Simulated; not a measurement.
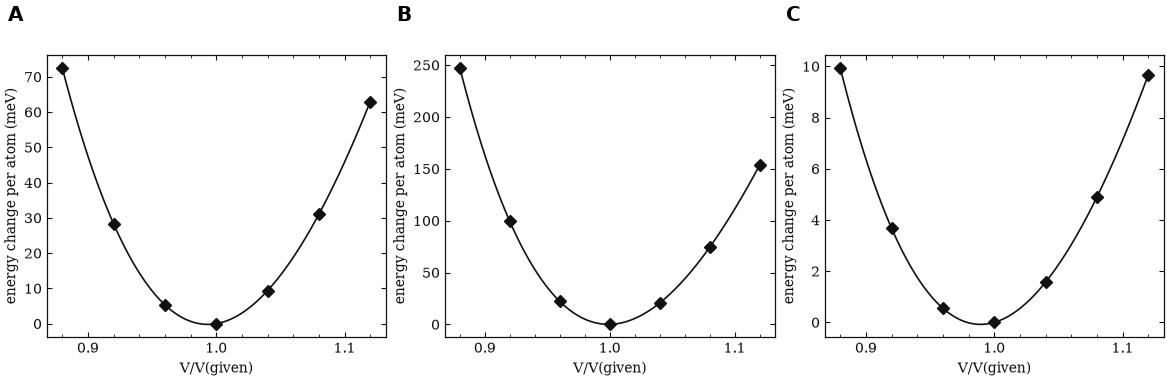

Each panel shows the energy change per atom against V/V(given) for one of these solids: Pt, P6_3/mmc (No. 194), 15.1 Å³/atom; Rb, Pm-3m (No. 221), 94.1 Å³/atom; Ti, Pm-3m (No. 221), 17.6 Å³/atom.

How it was computed, with an electronic-structure code: plane-wave DFT, scalar-relativistic PAW made under PBE with cores redone for the functional, no dispersion; the given relaxed cell is scaled uniformly, energy at zero smearing counts from the unscaled cell, pressure at the given Fermi-Dirac smearing is positive in compression. Level: PBEsol, no spin polarisation.

### Match the panels to the solids.

A is Ti (energy change per atom from 0.00 meV to 72.46 meV, V0 17.45 Å³/atom, B0 85.5 GPa); B is Pt (energy change per atom from 0 meV to 247 meV, V0 15.13 Å³/atom, B0 282 GPa); C is Rb (energy change per atom from 0.00 meV to 9.93 meV, V0 93.07 Å³/atom, B0 2.34 GPa).

Time and hardware: 21 timed runs behind this (PBEsol equation of state) took 0.64 to 3.1 s of wall time each (median 0.93 s), on 2 threads of Arm Neoverse V1 or Arm Neoverse V2. The hosts were shared, and the program was a development build.
